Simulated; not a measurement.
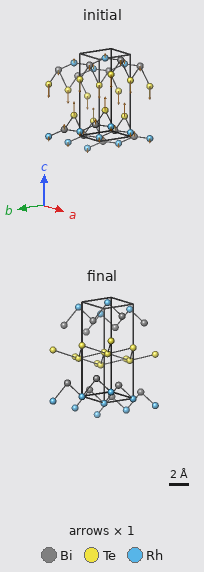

The structure of crystalline BiTeRh (built on the AlClO-59 type type) before (top) and after (bottom) a relaxation, at one scale. The orange arrows give the displacements (the part carried along by the change of the cell is left out), at their true length.

The picture is a ball-and-stick view of the cell of the calculation, repeated 2 × 2 × 1 with one cell outlined, seen from a free direction.

Method: DFT, PBEsol, plane waves, PAW.

Input
```yaml
crystal:
  lattice:
    - [3.65211441, 0.0, 0.0]
    - [0.0, 4.20733379, 0.0]
    - [0.0, 0.0, 9.21443939]
  atoms:
    - { symbol: Bi, position: [0.5, 0.0, 0.89637342] }
    - { symbol: Bi, position: [0.0, 0.5, 0.10362658] }
    - { symbol: Te, position: [0.0, 0.0, 0.68555088] }
    - { symbol: Te, position: [0.5, 0.5, 0.31444912] }
    - { symbol: Rh, position: [0.5, 0.5, 0.95138875] }
    - { symbol: Rh, position: [0.0, 0.0, 0.04861125] }
kpoints:
  mp_grid: { grid: [6, 6, 2] }
hamiltonian:
  xc: pbesol
scf:
  occupations: { method: fermi_dirac, width: 0.03 }
relax:
  f_tol: 0.01
  cell: {}
  max_steps: 120
output:
  write_density: true
  write_potential: true
  elf: true
  volumetric_format: npy
```

Launched with:
```bash
dft run input.yaml --threads 2 --pin off --max-ram 2211MiB --backend cpu --events-out ev --progress --plain --runs-dir out
```

Summarise the run.

The largest moves relative to the cell, 1.56 Å, are those of Te3 and Te4. Te4 goes along +c. By element the largest moves are Te 1.56 Å, Bi 0.64 Å, Rh 0.57 Å. Cell: a 3.652 → 4.168 Å (+14.1 %), b 4.207 → 3.916 Å (−6.9 %), c 9.214 → 10.594 Å (+15.0 %). Volume +22.1 %. Some distances before and after: Te3–Rh6 3.345 → 4.838 Å, Te3–Te4 4.411 → 2.974 Å, Bi1–Bi2 3.377 → 4.494 Å, Bi1–Te3 2.666 → 3.781 Å. New bonds form: Te3–Te4 (4.41 → 2.97 Å). Bonds break: Bi1–Te3 (2.67 → 3.78 Å), Bi2–Te4 (2.67 → 3.78 Å), Te3–Rh6 (3.35 → 4.84 Å), Te4–Rh5 (3.35 → 4.84 Å). Bond angles that change, for instance: Rh6–Bi2–Rh6 152.9° → 95.3°, Bi2–Rh6–Bi2 152.9° → 95.3°, Bi1–Rh6–Bi2 98.2° → 115.0°. The space group stays Pmmn (No. 59). The energy falls by 16.332 eV per cell of the calculation in 15 accepted moves (17 points after the start). Largest force component: 11 eV/Å at the start, 0.0034 eV/Å at the end. The pressure goes from 73.60 to −0.01 GPa. The SCF was repeated twice at an unchanged geometry on a basis and grid sized afresh for the cell, which shifted the energy by 41.6 meV per cell of the calculation at most. The run took 2.9 min on 2 threads of Arm Neoverse V1, on a shared host, peak memory 0.63 GiB.

Limits of the set-up: layers or molecules are held without a dispersion correction, so any spacing between them is unreliable.
